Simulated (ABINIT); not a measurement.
**Single-point calculation of ZnO**

- system: ZnO (Cmmm, 2 atoms in the cell)
- method: Kohn-Sham DFT of a periodic cell, PBE, JTH PAW PBE v2.0, no spin polarisation (ABINIT 10.8.3)

The structure was built on a prototype by a generator; it need not be a known phase.

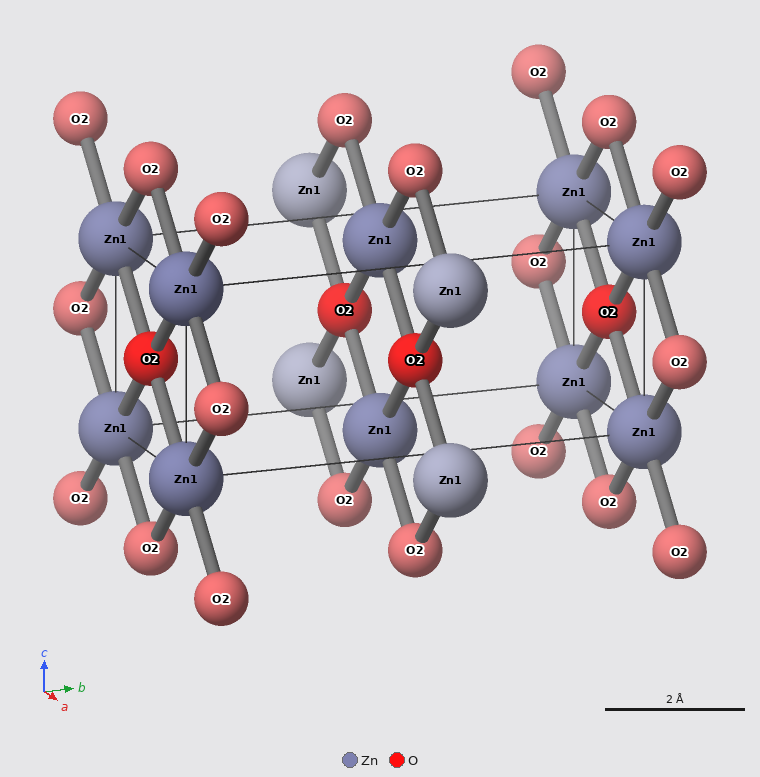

*The input geometry (ball-and-stick view of the cell 2 times as large as that of the calculation, set on its symmetry axes, seen slightly off an axis; neighbours outside the cell are drawn fainter; atoms are numbered from 1 in the order of the input). An atom can appear more than once, as a periodic image.*

Near neighbours in the periodic cell (some may lie outside the picture): Zn has 4 O at 2.02 Å; O has 4 Zn at 2.02 Å.

Key numbers

```tsv
quantity	value
outcome	converged
space group (tolerance 0.01 Å)	Cmmm (65)
electrons treated	18
free energy	−2189.4794 eV
Fermi energy	5.116 eV
gap on the k-point mesh	none (metallic)
pressure	−0.37 GPa
largest force (length of the vector)	under 0.001 eV/Å
hardware	1 thread of Arm Neoverse V1, 24 GiB of memory available, shared host
wall time	1.7 min
peak memory	0.16 GiB
```

Input
```
# Pseudopotentials
pp_dirpath "./"
pseudos "Zn.GGA_PBE-JTH.xml, O.GGA_PBE-JTH.xml"

# Structure
acell 7.1944833328 7.1944833328 5.3639687075
rprim
     0.3764568001    -0.9264341734     0.0000000000
     0.3764568001     0.9264341734     0.0000000000
     0.0000000000     0.0000000000     1.0000000000
ntypat 2
znucl 30 8
natom 2
typat 1 2
xred
     0.0000000000     0.0000000000     0.0000000000
     0.5000000000     0.5000000000     0.5000000000
chkprim 0
chksymtnons 0
tolsym 1.0e-6

# Plane-wave basis
ecut 23.0
pawecutdg 45.0
pawxcdev 0

# k points
kptopt 1
ngkpt 10 10 9
nshiftk 1
shiftk 0.0 0.0 0.0

# Exchange and correlation
ixc 11

# Bands and occupations
nband 13
occopt 3
tsmear 0.05 eV

# SCF cycle
nstep 100
tolvrs 1.0e-9

# Output
iomode 3
prtwf 0
prtden 0
prteig 0
prtebands 0
enunit 2
```

Launched with:
```bash
abinit run.abi > log 2>&1
```

Log
```
.Version 10.8.3 of ABINIT
 Symmetries : space group Cm m m (# 65); Bravais oC (1-face-center ortho.)
================================================================================
 Values of the parameters that define the memory need of the present run
     intxc =       0    ionmov =       0      iscf =      17    lmnmax =      18
     lnmax =       6     mgfft =      32  mpssoang =       3    mqgrid =    3001
     natom =       2  nloc_mem =       2    nspden =       1   nspinor =       1
    nsppol =       1      nsym =       8    n1xccc =       1    ntypat =       2
    occopt =       3   xclevel =       2
       mpw =        1034          nfft =       24576          nkpt =         155
 PAW method is used; the additional fine FFT grid is defined by:
   mgfftf=        45    nfftf =     72900
================================================================================
================================================================================

--------------------------------------------------------------------------------
------------- Echo of variables that govern the present computation ------------
--------------------------------------------------------------------------------
 -outvars: echo values of preprocessed input variables --------
            acell      7.1944833328E+00  7.1944833328E+00  5.3639687075E+00 Bohr
              amu      6.53900000E+01  1.59994000E+01
          chkprim           0
      chksymtnons           0
             ecut      2.30000000E+01 Hartree
           enunit           2
                       outvar_i_n : Printing only first  50 k-points.
              ixc          11
                       outvar_i_n : Printing only first  50 k-points.
         kptrlatt       10    0    0      0   10    0      0    0    9
          kptrlen      4.82757184E+01
            natom           2
            nband          13
            ngfft          32      32      24
          ngfftdg          45      45      36
             nkpt         155
            nstep         100
             nsym           8
           ntypat           2
                       prtocc : prtvol=0, do not print more k-points.
           occopt           3
        pawecutdg      4.50000000E+01 Hartree
         pawxcdev           0
           prtden           0
        prtebands           0
           prteig           0
            prtwf           0
            rprim      3.7645680010E-01 -9.2643417340E-01  0.0000000000E+00
                       3.7645680010E-01  9.2643417340E-01  0.0000000000E+00
                       0.0000000000E+00  0.0000000000E+00  1.0000000000E+00
          spgroup          65
           tolsym      1.00000000E-06
           tolvrs      1.00000000E-09
           tsmear      1.83746611E-03 Hartree
            typat      1  2
           useylm           1
                       outvars : Printing only first  50 k-points.
           xangst      0.0000000000E+00  0.0000000000E+00  0.0000000000E+00
                       1.4332299992E+00  7.8419236309E-17  1.4192449990E+00
            xcart      0.0000000000E+00  0.0000000000E+00  0.0000000000E+00
                       2.7084121738E+00  1.4819087963E-16  2.6819843537E+00
             xred      0.0000000000E+00  0.0000000000E+00  0.0000000000E+00
                       5.0000000000E-01  5.0000000000E-01  5.0000000000E-01
            znucl       30.00000    8.00000

================================================================================

 chkinp: Checking input parameters for consistency.

================================================================================
== DATASET  1 ==================================================================

--- !DatasetInfo
iteration_state: {dtset: 1, }
dimensions: {natom: 2, nkpt: 155, mband: 13, nsppol: 1, nspinor: 1, nspden: 1, mpw: 1034, }
cutoff_energies: {ecut:  23.0, pawecutdg:  45.0, }
electrons: {nelect:   1.80000000E+01, charge:   0.00000000E+00, occopt:   3.00000000E+00, tsmear:   1.83746611E-03, }
meta: {optdriver: 0, ionmov: 0, optcell: 0, iscf: 17, paral_kgb: 0, }
...

 Exchange-correlation functional for the present dataset will be:
  GGA: Perdew-Burke-Ernzerhof functional - ixc=11
  J.P.Perdew, K.Burke, M.Ernzerhof, PRL 77, 3865 (1996)

 Real(R)+Recip(G) space primitive vectors, cartesian coordinates (Bohr,Bohr^-1):
 R(1)=  2.7084122 -6.6652152  0.0000000  G(1)=  0.1846100 -0.0750163  0.0000000
 R(2)=  2.7084122  6.6652152  0.0000000  G(2)=  0.1846100  0.0750163  0.0000000
 R(3)=  0.0000000  0.0000000  5.3639687  G(3)=  0.0000000  0.0000000  0.1864291
 Unit cell volume ucvol=  1.9366234E+02 bohr^3
 Angles (23,13,12)=  9.00000000E+01  9.00000000E+01  1.35771239E+02 degrees

 Coarse grid specifications (used for wave-functions):

 getcut: wavevector=  0.0000  0.0000  0.0000  ngfft=  32  32  24
         ecut(hartree)=     23.000   => boxcut(ratio)=   2.06204

 Fine grid specifications (used for densities):

 getcut: wavevector=  0.0000  0.0000  0.0000  ngfft=  45  45  36
         ecut(hartree)=     45.000   => boxcut(ratio)=   2.02550

--- Pseudopotential description ------------------------------------------------
- pspini: atom type   1  psp file is ./Zn.GGA_PBE-JTH.xml
 Pseudopotential format is: paw10
 basis_size (lnmax)=  6 (lmn_size= 18), orbitals=   0   0   1   1   2   2
 Spheres core radius: rc_sph= 2.30769763
 Shapefunction is SIN type: shapef(r)=[sin(pi*r/rshp)/(pi*r/rshp)]**2
 Radius for shape functions =  1.80965103
 Compensation charge density is not taken into account in XC energy/potential

- pspini: atom type   2  psp file is ./O.GGA_PBE-JTH.xml
 Pseudopotential format is: paw10
 basis_size (lnmax)=  4 (lmn_size=  8), orbitals=   0   0   1   1
 Spheres core radius: rc_sph= 1.41465230
 Shapefunction is SIN type: shapef(r)=[sin(pi*r/rshp)/(pi*r/rshp)]**2
 Radius for shape functions =  1.20231231
 Compensation charge density is not taken into account in XC energy/potential

   2.31077141E+02                                ecore*ucvol(ha*bohr**3)
--------------------------------------------------------------------------------

================================================================================

--- !BeginCycle
iteration_state: {dtset: 1, }
solver: {iscf: 17, nstep: 100, nline: 4, wfoptalg: 10, }
tolerances: {tolvrs: 1.00E-09, }
...

     iter   Etot(hartree)      deltaE(h)  residm     nres2
 ETOT  1  -80.102116624835    -8.010E+01 6.709E+00 8.123E+00
 ETOT  2  -80.472876275271    -3.708E-01 4.525E-01 6.676E+00
 ETOT  3  -80.459867750320     1.301E-02 3.170E-01 6.600E-01
 ETOT  4  -80.463240381376    -3.373E-03 1.141E-01 1.456E+00
 ETOT  5  -80.462502562239     7.378E-04 4.644E-02 8.120E-01
 ETOT  6  -80.461794112754     7.084E-04 2.370E-02 1.577E-01
 ETOT  7  -80.462033539382    -2.394E-04 3.543E-02 2.356E-01
 ETOT  8  -80.461981221907     5.232E-05 1.477E-02 9.679E-02
 ETOT  9  -80.461856290032     1.249E-04 3.355E-02 3.736E-03
 ETOT 10  -80.461891443597    -3.515E-05 7.956E-03 8.764E-03
 ETOT 11  -80.461884467014     6.977E-06 1.024E-02 3.033E-03
 ETOT 12  -80.461882462084     2.005E-06 2.553E-03 4.537E-05
 ETOT 13  -80.461882686350    -2.243E-07 2.521E-03 5.321E-05
 ETOT 14  -80.461882642495     4.385E-08 9.289E-04 6.979E-06
 ETOT 15  -80.461882640931     1.565E-09 1.293E-03 2.144E-06
 ETOT 16  -80.461882639171     1.760E-09 6.097E-04 7.510E-08
 ETOT 17  -80.461882639901    -7.305E-10 7.664E-04 4.818E-09
 ETOT 18  -80.461882639942    -4.107E-11 3.879E-04 1.597E-09
 ETOT 19  -80.461882639951    -8.967E-12 4.395E-04 3.419E-10

 At SCF step   19       nres2   =  3.42E-10 < tolvrs=  1.00E-09 =>converged.

 Cartesian components of stress tensor (hartree/bohr^3)
  sigma(1 1)=  1.63261725E-05  sigma(3 2)=  0.00000000E+00
  sigma(2 2)=  5.46402549E-06  sigma(3 1)=  0.00000000E+00
  sigma(3 3)=  1.62889789E-05  sigma(2 1)=  0.00000000E+00

--- !ResultsGS
iteration_state: {dtset: 1, }
comment   : Summary of ground state results
lattice_vectors:
- [  2.7084122,  -6.6652152,   0.0000000, ]
- [  2.7084122,   6.6652152,   0.0000000, ]
- [  0.0000000,   0.0000000,   5.3639687, ]
lattice_lengths: [   7.19448,    7.19448,    5.36397, ]
lattice_angles: [ 90.000,  90.000, 135.771, ] # degrees, (23, 13, 12)
lattice_volume:   1.9366234E+02
convergence: {deltae: -8.967E-12, res2:  3.419E-10, residm:  4.395E-04, diffor: null, }
etotal    :  -8.04618826E+01
entropy   :   0.00000000E+00
fermie    :   1.88023914E-01
cartesian_stress_tensor: # hartree/bohr^3
- [  1.63261725E-05,   0.00000000E+00,   0.00000000E+00, ]
- [  0.00000000E+00,   5.46402549E-06,   0.00000000E+00, ]
- [  0.00000000E+00,   0.00000000E+00,   1.62889789E-05, ]
pressure_GPa:  -3.7344E-01
xred      :
- [  0.0000E+00,   0.0000E+00,   0.0000E+00, Zn]
- [  5.0000E-01,   5.0000E-01,   5.0000E-01,  O]
cartesian_forces: # hartree/bohr
- [ -0.00000000E+00,  -0.00000000E+00,  -0.00000000E+00, ]
- [ -0.00000000E+00,  -0.00000000E+00,  -0.00000000E+00, ]
force_length_stats: {min:   0.00000000E+00, max:   0.00000000E+00, mean:   0.00000000E+00, }
...

 Integrated electronic density in atomic spheres:
 ------------------------------------------------
 Atom  Sphere_radius  Integrated_density
    1        2.30770         10.77558839
    2        1.41465          4.53278535

================================================================================

 ----iterations are completed or convergence reached----

 Mean square residual over all n,k,spin=   95.754E-08; max=  43.947E-05
 reduced coordinates (array xred) for    2 atoms
       0.000000000000      0.000000000000      0.000000000000
       0.500000000000      0.500000000000      0.500000000000
 rms dE/dt=  0.0000E+00; max dE/dt=  0.0000E+00; dE/dt below (all hartree)
    1       0.000000000000      0.000000000000      0.000000000000
    2       0.000000000000      0.000000000000      0.000000000000

 cartesian coordinates (angstrom) at end:
    1      0.00000000000000     0.00000000000000     0.00000000000000
    2      1.43322999915536     0.00000000000000     1.41924499904008

 cartesian forces (hartree/bohr) at end:
    1     -0.00000000000000    -0.00000000000000    -0.00000000000000
    2     -0.00000000000000    -0.00000000000000    -0.00000000000000
 frms,max,avg= 0.0000000E+00 0.0000000E+00   0.000E+00  0.000E+00  0.000E+00 h/b

 cartesian forces (eV/Angstrom) at end:
    1     -0.00000000000000    -0.00000000000000    -0.00000000000000
    2     -0.00000000000000    -0.00000000000000    -0.00000000000000
 frms,max,avg= 0.0000000E+00 0.0000000E+00   0.000E+00  0.000E+00  0.000E+00 e/A
 length scales=  7.194483332800  7.194483332800  5.363968707500 bohr
              =  3.807156621356  3.807156621356  2.838489998080 angstroms
 Fermi (or HOMO) energy (hartree) =   0.18802   Average Vxc (hartree)=  -0.33859
 Eigenvalues (hartree) for nkpt= 155  k points:
 kpt#   1, nband= 13, wtk=  0.00111, kpt=  0.0000  0.0000  0.0000 (reduced coord)
  -0.49887   -0.04174   -0.03579   -0.02522   -0.02358   -0.01559    0.08289    0.09005
   0.09182    0.17831    0.53791    0.55322    0.70329
      occupation numbers for kpt#   1
   2.00000    2.00000    2.00000    2.00000    2.00000    2.00000    2.00000    2.00000
   2.00000    1.98991    0.00000    0.00000    0.00000
 prteigrs : prtvol=0 or 1, do not print more k-points.

 Fermi (or HOMO) energy (eV) =   5.11639   Average Vxc (eV)=  -9.21339
 Eigenvalues (   eV  ) for nkpt= 155  k points:
 kpt#   1, nband= 13, wtk=  0.00111, kpt=  0.0000  0.0000  0.0000 (reduced coord)
 -13.57504   -1.13576   -0.97379   -0.68627   -0.64170   -0.42420    2.25544    2.45042
   2.49853    4.85218   14.63715   15.05378   19.13742
 prteigrs : prtvol=0 or 1, do not print more k-points.

--- !EnergyTerms
iteration_state     : {dtset: 1, }
comment             : Components of total free energy in Hartree
kinetic             :  1.41590670413830E+01
hartree             :  2.53089650982934E+01
xc                  : -4.65186482733448E+00
Ewald energy        : -4.77877322422777E+01
psp_core            :  1.19319608542011E+00
local_psp           : -8.61118355854215E+01
PAW spherical_terms :  1.74283534133550E+01
internal            : -8.04618510165821E+01
'-kT*entropy'       : -3.49578153379230E-05
total_energy        : -8.04618859743975E+01
total_energy_eV     : -2.18947945732941E+03
...

--- !EnergyTermsDC
iteration_state     : {dtset: 1, }
comment             : '"Double-counting" decomposition of free energy'
band_energy         : -8.58187650970374E-01
Ewald energy        : -4.77877322422777E+01
psp_core            :  1.19319608542011E+00
xc_dc               : -2.40607638019901E+01
PAW spherical_terms : -8.94836007231787E+00
internal            : -8.04618476821359E+01
'-kT*entropy'       : -3.49578153379230E-05
total_energy_dc     : -8.04618826399513E+01
total_energy_dc_eV  : -2.18947936659451E+03
...

--- !EnergyTermsWithPAWCore
iteration_state     : {dtset: 1, }
comment             : 'Components of total free energy, including PAW core contributions'
Total energy        : -1.87132183532790E+03
Total energy DC     : -1.87132183199346E+03
Total energy (eV)   : -5.09212612516456E+04
Total energy DC (eV): -5.09212611609107E+04
...

 Cartesian components of stress tensor (hartree/bohr^3)
  sigma(1 1)=  1.63261725E-05  sigma(3 2)=  0.00000000E+00
  sigma(2 2)=  5.46402549E-06  sigma(3 1)=  0.00000000E+00
  sigma(3 3)=  1.62889789E-05  sigma(2 1)=  0.00000000E+00

-Cartesian components of stress tensor (GPa)         [Pressure= -3.7344E-01 GPa]
- sigma(1 1)=  4.80332578E-01  sigma(3 2)=  0.00000000E+00
- sigma(2 2)=  1.60757180E-01  sigma(3 1)=  0.00000000E+00
- sigma(3 3)=  4.79238304E-01  sigma(2 1)=  0.00000000E+00

== END DATASET(S) ==============================================================
================================================================================

 -outvars: echo values of variables after computation  --------
            acell      7.1944833328E+00  7.1944833328E+00  5.3639687075E+00 Bohr
           etotal     -8.0461882640E+01
            fcart     -0.0000000000E+00 -0.0000000000E+00 -0.0000000000E+00
                      -0.0000000000E+00 -0.0000000000E+00 -0.0000000000E+00
            rprim      3.7645680010E-01 -9.2643417340E-01  0.0000000000E+00
                       3.7645680010E-01  9.2643417340E-01  0.0000000000E+00
                       0.0000000000E+00  0.0000000000E+00  1.0000000000E+00
           strten      1.6326172501E-05  5.4640254883E-06  1.6288978881E-05
                       0.0000000000E+00  0.0000000000E+00  0.0000000000E+00
           xangst      0.0000000000E+00  0.0000000000E+00  0.0000000000E+00
                       1.4332299992E+00  7.8419236309E-17  1.4192449990E+00
             xred      0.0000000000E+00  0.0000000000E+00  0.0000000000E+00
                       5.0000000000E-01  5.0000000000E-01  5.0000000000E-01
 Calculation completed.
```
